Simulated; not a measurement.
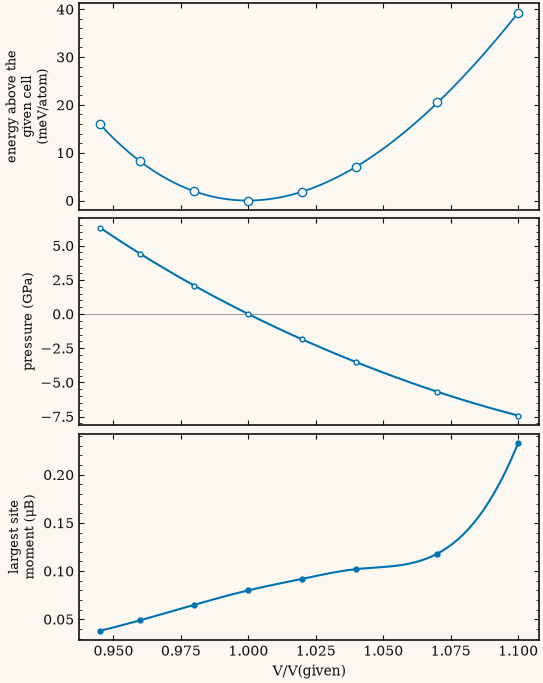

The picture above shows the energy above the given cell, pressure and largest site moment against V/V(given) for YbNi₂, space group Fd-3m (No. 227) (cell built by us, not taken from a database).

Cell as given: a = 5.086 Å, b = 5.086 Å, c = 5.086 Å, α = 60.00°, β = 60.00°, γ = 60.00°; 6 atoms.

Method: plane-wave density functional theory, PAW datasets, Gaussian smearing 0.05 eV: equation of state, the given cell scaled in volume with shape and atoms relaxed at each volume (as far as symmetry leaves them free); third-order Birch-Murnaghan fit. Level: PBE+U, collinear spin. Hubbard U_eff: Yb 6 eV.

- PAW set: soft_2
- wave cutoff: 420 eV
- k mesh: 6×6×6

V(given) is 15.51 Å³/atom.

What equilibrium volume and bulk modulus follow from the curve?

A third-order Birch–Murnaghan fit gives V0 = 15.50 Å³/atom, B0 = 98 GPa and B′ = 5.1.

How does the pressure vary with V/V(given)?

It falls from 6.3 GPa at V/V(given) 0.945 to −7.4 GPa at 1.100, and changes sign near 1.000.

Keep in mind: filled bands differ between k-points; not tested for a lower state; state of the open shells carried from another run.

The computed values:

```tsv
V/V(given)	energy above the given cell (meV/atom)	pressure (GPa)	largest site moment (μB)
0.945	15.91	6.3	0.038
0.960	8.17	4.4	0.049
0.980	1.96	2.1	0.065
1.000	0.00	0.0	0.080
1.020	1.81	-1.9	0.092
1.040	7.05	-3.5	0.102
1.070	20.52	-5.7	0.118
1.100	39.24	-7.4	0.233
```

Run times: 8 of the runs behind this (inputs of 6 atoms) took 10 to 58 s of wall time each (median 12 s), on 4 threads of Arm Neoverse V2. Launch command: `dft run input.yaml --threads 4 --pin off --max-ram 7168MiB --backend cpu --events-out ev --progress --plain --runs-dir out`. The hosts were shared, so the times are rough. The program was a development build.
